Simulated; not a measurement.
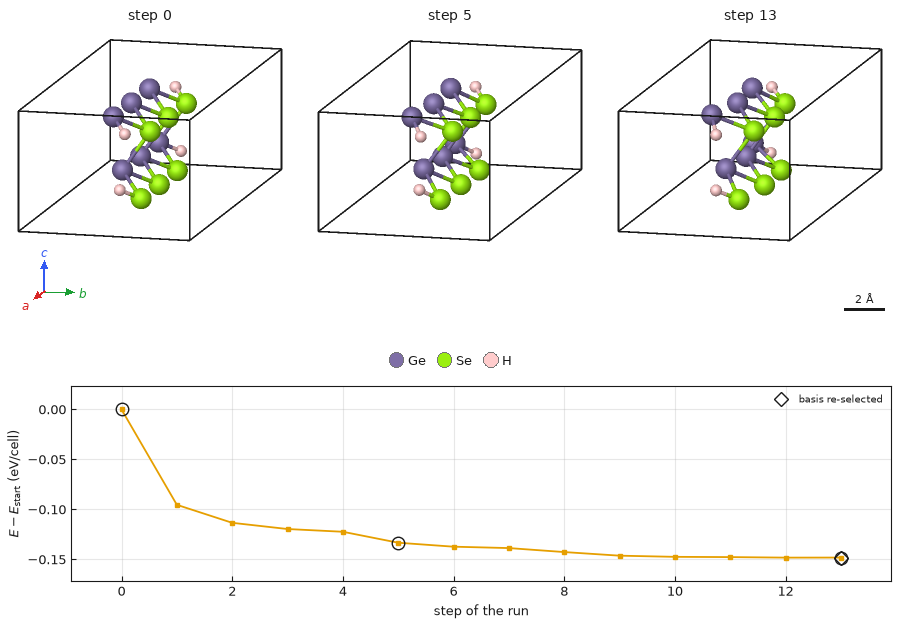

Frames of a relaxation of a wire of composition Ge$_{3}$H$_{2}$Se$_{3}$, marked on the history of the run. A ball-and-stick model of the cell of the calculation, with the vacuum cut short, seen slightly off an axis.

Case: armchair ribbon, 6 formula units a period, edges capped with H.

These are results of DFT PBEsol, scalar-relativistic, plane waves, PAW, not measurements. Settings: plane-wave cutoff 420 eV; k-point mesh 1 × 1 × 6; occupations gaussian; smearing width 0.05 eV; no spin polarisation; cell relaxed at fixed a, b, alpha, beta, gamma; force threshold 0.02 eV/Å; at most 45 steps.

Question: What happens along the run?

Answer: The energy falls by 0.148 eV per cell of the calculation in 12 accepted moves (13 points after the start). The largest force component goes from 0.8 to 0.019 eV/Å. The SCF was repeated once at an unchanged geometry on a basis and grid sized afresh for the cell, which shifted the energy by 0.1 meV per cell of the calculation at most. The largest moves relative to the structure's centre, 0.53 Å, are those of H atoms. Largest moves by element: H 0.53 Å, Ge 0.42 Å, Se 0.32 Å. Along the periodic axis the drawn cell goes c 6.212 → 6.208 Å (−0.1 %). Near-neighbour distances that change, for instance: Ge–H 1.540 → 1.607 Å, Ge–Se 2.527 → 2.571 Å, Ge–Se 2.527 → 2.507 Å, H–Se 1.470 → 1.487 Å. Bond angles that change, for instance: Ge–Se–Ge 90.4° → 81.8°, Ge–Se–Ge 90.4° → 86.1°, Se–Ge–Se 90.4° → 94.0°. Cost: 5.4 min on 4 threads of Intel(R) Xeon(R) Platinum 8488C (Sapphire Rapids), with other jobs on the host, peak memory 2.6 GiB. Energy changes below include the shifts from bases selected anew. From step 0 to 5: H atoms move most (0.27 Å), energy −0.133 eV per cell of the calculation. From step 5 to 13: H atoms move most (0.28 Å), energy −14.8 meV per cell of the calculation.

```csv
step,"E − E(0), meV/atom","largest force component, eV/Å",note
0,0.00,0.8004,
1,-5.96,0.2137,
2,-7.08,0.0782,
3,-7.47,0.0418,
4,-7.64,0.0349,
5,-8.33,0.0584,
6,-8.58,0.0520,
7,-8.66,0.0979,
8,-8.91,0.0897,
9,-9.14,0.0274,
10,-9.21,0.0183,
11,-9.23,0.0270,
12,-9.26,0.0192,
13,-9.26,0.0192,"same geometry, new basis"
```
